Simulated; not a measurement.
**Geometry relaxation of LuN**

LuN (2 atoms in the cell), computed with DFT, PBEsol, PAW with the program's default frozen-core files, scalar-relativistic, no spin polarisation.

The structure was built on a prototype by a generator; it need not be a known phase. It belongs to a series of runs on one base structure; here: rocksalt relaxed under pressure, PAW files.

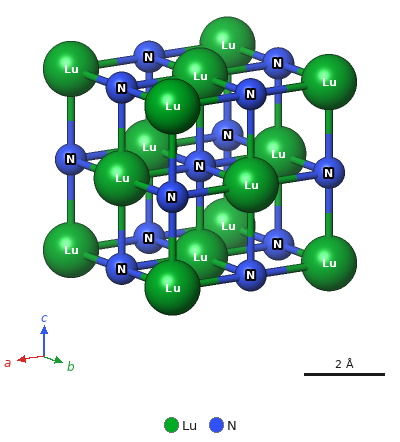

The structure as given in the input (ball-and-stick view of the cell 4 times as large as that of the calculation, set on its symmetry axes, seen at an oblique angle). An atom can appear more than once, as a periodic image. Near neighbours in the periodic cell (some may lie outside the picture): Lu has 6 N at 2.34 Å; N has 6 Lu at 2.34 Å.

## Input
```yaml
crystal:
  lattice:
    - [0.0, 2.3413557826, 2.3413557826]
    - [2.3413557826, 0.0, 2.3413557826]
    - [2.3413557826, 2.3413557826, 0.0]
  atoms:
    - { symbol: Lu, position: [0.0, 0.0, 0.0] }
    - { symbol: "N", position: [0.5, 0.5, 0.5] }
kpoints:
  mp_grid: { grid: [15, 15, 15] }
scf:
  occupations: { method: fermi_dirac, width: 0.05 }
hamiltonian:
  xc: pbesol
  pseudopotentials: { kind: paw }
output:
  forces: true
  stress: true
  eigenvalues: true
relax:
  f_tol: 0.005
  max_steps: 40
  cell: { p_target: 2.3, stress_tol: 0.03 }
```

Hardware: 1 thread of Arm Neoverse V2, 112 GiB of memory available, shared host.

Launched with:
```bash
dft run input.yaml --threads 1 --pin off --max-ram 3584MiB --backend cpu --events-out ev --progress --plain --runs-dir out
```

## Log
```
Engine: dft, aarch64-unknown-linux-gnu
Pseudopotentials: kind: paw
Pseudopotential: Lu, paw, valence charge 25, recommended cutoff 420 eV (normal), Lu.paw
Pseudopotential: N, paw, valence charge 5, recommended cutoff 420 eV (normal), N.paw
Functional definition: PBEsol
  exchange = pbesol_x
  correlation = pbesol_c
Crystal: 2 atoms, lattice volume = 25.670 Å³
Basis set: ecut = 420 eV, 531 PW (Γ), exchange–correlation on 48×48×48 points (8 copies of the dense FFT grid, shifted against one another)
Bands: 19, of which v1, the nominal top of the filled ones, is band 15 counted from 1 (14 counted from 0)
Symmetry: 48 space group operations
Space group: Fm-3m (ITA 225), of the structure as read, at distance tolerance 2.9e-5 Å
k-points: 120 of 3375
Non-local potential: Lu, projectors of the file, l = 0: 3, l = 1: 2, l = 2: 2, l = 3: 3
Non-local potential: N, projectors of the file, l = 0: 2, l = 1: 2, l = 2: 1
PAW form: soft (Blöchl's): semilocal exchange-correlation on the pseudo side does not see the compensation charge
PAW frozen core: Lu, regenerated for the run's functional, and the local potential with it (the file was generated under x = pbe(κ = 0.804, μ = 0.2195149727645171), c = pbe(β = 0.06672455060314922))
PAW frozen core: N, regenerated for the run's functional, and the local potential with it (the file was generated under x = pbe(κ = 0.804, μ = 0.2195149727645171), c = pbe(β = 0.06672455060314922))
PAW one-centre angular grid: Lu, 590 points (default); XC on 64 Gauss nodes
PAW one-centre angular grid: N, 110 points (default); XC on 64 Gauss nodes
Initial density: superposition of atomic densities (neutral atoms: chi_scale 0, normalization atom), corrected by the library's trained network
Initial wavefunctions: pseudopotential atomic-orbital guess
Functional: x = pbesol(κ = 0.804, μ = 0.12345679012345678), c = pbesol(β = 0.046)
SCF iter   1: F=—  HF=-14993.842593 eV  |F-HF|=—  |Δ(HF+E_count)|=         —  Δρ=1.48e-2  dr2=6.23e-2  ethr=1.77e-3  ⟨swp⟩=5.6  Hψ=13233  notcnv=0
preconditioner: auto → Kerker (q_TF=auto, 2.800 Å⁻¹)  [metal: Δε(μ)=0.152 eV  Ē_g=14.482 eV  σ=0.050 eV  W_gap=0.46  n_scr=14 (ndim 8)  ℏωp=38.8 eV  f_vac=0.000  D(μ)=0.09/eV (n_scr^D=0)]
SCF iter   2: F=—  HF=-14993.825461 eV  |F-HF|=—  |Δ(HF+E_count)|=   1.71e-2  Δρ=2.19e-3  dr2=1.39e-3  ethr=2.08e-4  ⟨swp⟩=3.0  Hψ=5756  notcnv=0
preconditioner: auto → none  [insulator: Δε(μ)=0.146 eV  Ē_g=14.528 eV  σ=0.050 eV  W_gap=0.54  n_scr=14 (ndim 8)  ℏωp=38.8 eV  f_vac=0.000  D(μ)=0.08/eV (n_scr^D=0)  ε∞_Penn≈8.1]
SCF iter   3: F=—  HF=-14993.825353 eV  |F-HF|=—  |Δ(HF+E_count)|=   1.08e-4  Δρ=1.29e-3  dr2=2.14e-4  ethr=4.63e-6  ⟨swp⟩=3.2  Hψ=5483  notcnv=0
SCF iter   4: F=—  HF=-14993.825290 eV  |F-HF|=—  |Δ(HF+E_count)|=   6.32e-5  Δρ=5.85e-4  dr2=3.87e-5  ethr=7.12e-7  ⟨swp⟩=3.5  Hψ=5328  notcnv=0
SCF iter   5: F=—  HF=-14993.825286 eV  |F-HF|=—  |Δ(HF+E_count)|=   4.02e-6  Δρ=1.99e-4  dr2=6.27e-6  ethr=1.29e-7  ⟨swp⟩=2.5  Hψ=4334  notcnv=0
SCF iter   6: F=—  HF=-14993.825286 eV  |F-HF|=—  |Δ(HF+E_count)|=   4.12e-7  Δρ=5.87e-5  dr2=7.79e-7  ethr=2.09e-8  ⟨swp⟩=1.6  Hψ=2866  notcnv=0
SCF iter   7: F=-14993.825286 eV  HF=-14993.825286 eV  |F-HF|=7.17e-10  |Δ(HF+E_count)|=   2.07e-8  Δρ=4.86e-6  dr2=1.94e-9  ethr=3.33e-10  ⟨swp⟩=8.9  Hψ=15273  notcnv=0
SCF 1 converged in 7 iterations: F = -14993.825286 eV  dr2 = 1.94e-9
  greatest PAW one-centre occupation: 0.998 electrons in one spin orbital (limit 2), on the Lu atom at site 0 (counted from 0), in its partial waves of l = 0
relax step   1: F+E_penalty+E_count = -14993.82528618 eV  Δ(F+E_penalty+E_count) = +0.000e0 eV  max|allowed force component| = 1.127e-29 eV/Å  Δτ_max = 0.0000 Å  P = +2.292 GPa  Ω = 25.670 Å³  (7 SCF iters, dr2 threshold 1.00e-7 eV, accepted)
Initial density: handed on by an earlier stage of this run
Initial wavefunctions: pseudopotential atomic-orbital guess (no wavefunctions were taken with the density)
iter 1 solved again at ethr=1.50e-8 eV; its pass at ethr=3.10e-3 eV (dr2=4.51e-6 eV) is discarded
SCF iter   1: F=—  HF=-14993.825286 eV  |F-HF|=—  |Δ(HF+E_count)|=         —  Δρ=4.75e-6  dr2=1.86e-9  ethr=1.50e-8  ⟨swp⟩=6.0  Hψ=25034  notcnv=0
preconditioner: auto → none  [insulator: Δε(μ)=0.145 eV  Ē_g=14.511 eV  σ=0.050 eV  W_gap=0.54  n_scr=14 (ndim 8)  ℏωp=38.8 eV  f_vac=0.000  D(μ)=0.08/eV (n_scr^D=0)  ε∞_Penn≈8.1]
SCF iter   2: F=—  HF=-14993.825286 eV  |F-HF|=—  |Δ(HF+E_count)|=   2.18e-8  Δρ=2.95e-6  dr2=9.01e-10  ethr=6.20e-12  ⟨swp⟩=4.3  Hψ=7101  notcnv=0
SCF iter   3: F=—  HF=-14993.825286 eV  |F-HF|=—  |Δ(HF+E_count)|=  4.87e-10  Δρ=1.34e-6  dr2=1.26e-10  ethr=3.00e-12  ⟨swp⟩=3.3  Hψ=4971  notcnv=0
iter 4 did not close the SCF: its close was put off for the readings that it lacked (scf_convergence_deferred on its scf_iter line)
SCF iter   4: F=-14993.825286 eV  HF=-14993.825286 eV  |F-HF|=7.28e-12  |Δ(HF+E_count)|=  1.46e-10  Δρ=1.54e-7  dr2=2.92e-12  ethr=1.00e-12  ⟨swp⟩=2.7  Hψ=4681  notcnv=0
iter 5 did not close the SCF: its close was put off for the readings that it lacked (scf_convergence_deferred on its scf_iter line)
SCF iter   5: F=-14993.825286 eV  HF=-14993.825286 eV  |F-HF|=0.00e0  |Δ(HF+E_count)|=    0.00e0  Δρ=2.47e-8  dr2=3.77e-14  ethr=1.00e-12  ⟨swp⟩=1.0  Hψ=2280  notcnv=0
iter 6 did not close the SCF: its close was put off for the readings that it lacked (scf_convergence_deferred on its scf_iter line)
SCF iter   6: F=-14993.825286 eV  HF=-14993.825286 eV  |F-HF|=1.82e-12  |Δ(HF+E_count)|=  1.82e-12  Δρ=1.25e-8  dr2=2.44e-14  ethr=1.00e-12  ⟨swp⟩=1.0  Hψ=2281  notcnv=0
iter 7 did not close the SCF: its close was put off for the readings that it lacked (scf_convergence_deferred on its scf_iter line)
SCF iter   7: F=-14993.825286 eV  HF=-14993.825286 eV  |F-HF|=0.00e0  |Δ(HF+E_count)|=  1.82e-12  Δρ=8.77e-9  dr2=3.45e-15  ethr=1.00e-12  ⟨swp⟩=1.0  Hψ=2303  notcnv=0
SCF iter   8: F=-14993.825286 eV  HF=-14993.825286 eV  |F-HF|=1.82e-12  |Δ(HF+E_count)|=  1.82e-12  Δρ=4.10e-9  dr2=1.13e-15  ethr=1.00e-12  ⟨swp⟩=5.9  Hψ=12591  notcnv=0
SCF 2 converged in 8 iterations: F = -14993.825286 eV  dr2 = 1.13e-15
relax step   2: F+E_penalty+E_count = -14993.82528618 eV  Δ(F+E_penalty+E_count) = -2.890e-9 eV  max|allowed force component| = 1.049e-29 eV/Å  Δτ_max = 0.0000 Å  P = +2.292 GPa  Ω = 25.670 Å³  stress off target by 8.14e-3 GPa  SCF on the basis re-selected at this cell (its energy is not comparable with the rows above)  (8 SCF iters)
```

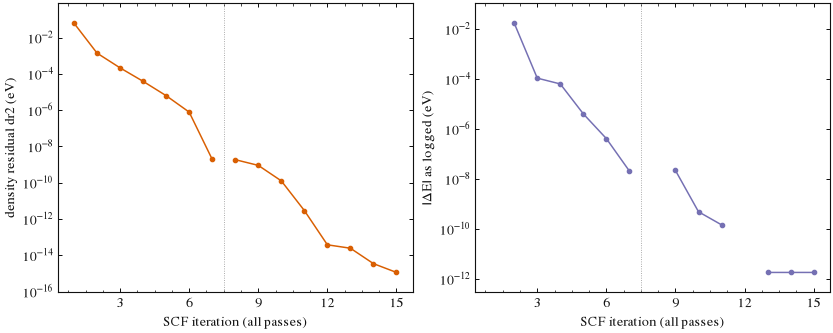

Convergence of the self-consistent field: density residual dr2 and size of the energy change against the SCF iteration. The dotted lines part the SCF passes of the relaxation: geometry steps, rejected trials and re-solves on a re-selected basis. The passes take 7 and 8 iterations.

```
basis re-selected at this cell: Δ(F+E_penalty+E_count) = -2.890e-9 eV, ΔP = -0.000 GPa vs the last step (what re-selecting the basis moved, of the pressure what is left beyond the Pulay correction that the steps carried, after the strain that the cell walked since its last selection, with what the two solves' SCF thresholds leave and, on support functions, any second-order correction that the steps lacked; it is no measure of the basis error at this ecutwfc). This SCF's stress stands 8.14e-3 GPa from its target on what of the cell is left free (relax.cell.stress_tol is 3.00e-2 GPa) and its largest allowed force component is 1.05e-29 eV/Å (relax.f_tol is 5.00e-3 eV/Å): within both
SCF converged after 8 iterations
Free energy (F): -14993.825286 eV
Harris-Foulkes:  -14993.825286 eV  (|F-HF|=1.82e-12)
Internal energy: -14993.824608 eV  (E = F + TS)
E sigma→0 (E₀):  -14993.824947 eV
Entropy (-TS):   -0.000678 eV (-0.339 meV/atom)
Fermi energy:    17.475745 eV
--- Per-component energies (eV) ---
  E_band       = 180.175556
  E_kinetic    = 555.580300
  E_local      = -6043.339142  (includes V_loc(G=0)·N_el)
  E_nonlocal   = 624.976653
  E_hartree    = 2525.434043
  E_xc         = -279.535053
  E_vxc        = -338.207026  (∫ρ·V_xc dr)
  E_paw        = -7377.192428  (= ΣΔE_a)
  E_vpaw       = 330.296556  (= ΣTr[D̂ρ^β])
  E_aug_tail   = 0.000130  (compensation charges beyond the density's cutoff)
  E_ewald      = -5000.969378
  E_core_change = 1.220266  (= ΣΔE_core)
  E_smearing   = -0.000678  (= −TS)
  E_closure    = -0.000000  (closes the sum)
  Σ components = -14993.825286   (vs F -14993.825286, Δ=0.00e0)
--- Forces (eV/Å), atoms counted from 1 ---
  atom   1  Lu    -0.00000000     0.00000000    -0.00000000
  atom   2  N      0.00000000    -0.00000000     0.00000000
  max |Σ_I F_I| component: 1.79e-29 eV/Å
--- Stress (GPa, compression-positive) ---
        2.291864       0.000000      -0.000000
       -0.000000       2.291864       0.000000
        0.000000      -0.000000       2.291864
  P = ⅓ Tr σ = 2.2919 GPa (22.919 kbar)
--- Band table (eV; the first three rows and the last of 120) ---
  k-point 0: bands = ["-36.8692", "-7.3043", "-7.3043", "-7.3043", "3.3058", "14.0024", "14.0024", "14.0024", "14.2432", "14.4478", "14.4478", "14.4478", "17.5937", "17.5937", "17.5937", "20.6711", "20.6711", "20.6711", "21.2605"]
  k-point 1: bands = ["-36.8666", "-7.3542", "-7.3080", "-7.3080", "3.4004", "13.9774", "14.0061", "14.0061", "14.2463", "14.4414", "14.4414", "14.4480", "17.2142", "17.3910", "17.3910", "20.7296", "20.8127", "20.8127", "21.6028"]
  k-point 2: bands = ["-36.8593", "-7.4919", "-7.3185", "-7.3185", "3.6681", "13.8929", "14.0182", "14.0182", "14.2551", "14.4242", "14.4242", "14.4486", "16.4046", "16.9052", "16.9052", "20.8291", "21.1990", "21.1990", "22.4296"]
  k-point 119: bands = ["-36.7900", "-7.8969", "-7.8691", "-7.6506", "4.7844", "13.7771", "14.2372", "14.2698", "14.3697", "14.3754", "14.3976", "14.4343", "14.9705", "15.1863", "15.3496", "21.4201", "22.1745", "26.1141", "26.5640"]
--- Relaxed structure (1 steps of the walk, 1 accepted, 1 SCFs on fresh bases) ---
  F+E_penalty+E_count = -14993.82528618 eV   max|allowed force component| = 1.049e-29 eV/Å   (the final SCF, on the basis selected at the relaxed cell)
  cell:  # Å, volume = 25.6704 Å³
    - [0.0, 2.3413557826, 2.3413557826]
    - [2.3413557826, 0.0, 2.3413557826]
    - [2.3413557826, 2.3413557826, 0.0]
  atoms:
    - { symbol: Lu, position: [0.0, 0.0, 0.0] }
    - { symbol: N, position: [0.5, 0.5, 0.5] }
```

## Trajectory as extended XYZ (Å, eV, eV/Å), 2 frames, from step=1 to step=2
```
2
Lattice="0.0000 2.3414 2.3414 2.3414 0.0000 2.3414 2.3414 2.3414 0.0000" Properties=species:S:1:pos:R:3:forces:R:3 step=1 energy=-14993.82529 pressure_GPa=2.29
Lu    0.0000    0.0000    0.0000    0.0000   0.0000   0.0000
N     2.3414    2.3414    2.3414    0.0000   0.0000   0.0000
2
Lattice="0.0000 2.3414 2.3414 2.3414 0.0000 2.3414 2.3414 2.3414 0.0000" Properties=species:S:1:pos:R:3:forces:R:3 step=2 energy=-14993.82529 pressure_GPa=2.29
Lu    0.0000    0.0000    0.0000    0.0000   0.0000   0.0000
N     2.3414    2.3414    2.3414    0.0000   0.0000   0.0000
```

## Key numbers

- outcome: converged
- space group (tolerance 0.01 Å): Fm-3m (225)
- electrons treated: 30
- free energy: −14993.8253 eV
- Fermi energy: 17.476 eV
- pressure: 2.29 GPa
- final volume: 25.67 Å³
- largest force (length of the vector) at the end: under 0.001 eV/Å
- final cell: a = 3.311 Å, b = 3.311 Å, c = 3.311 Å, α = 60.00°, β = 60.00°, γ = 60.00°
- wall time: 8.9 s
- peak memory: 0.35 GiB
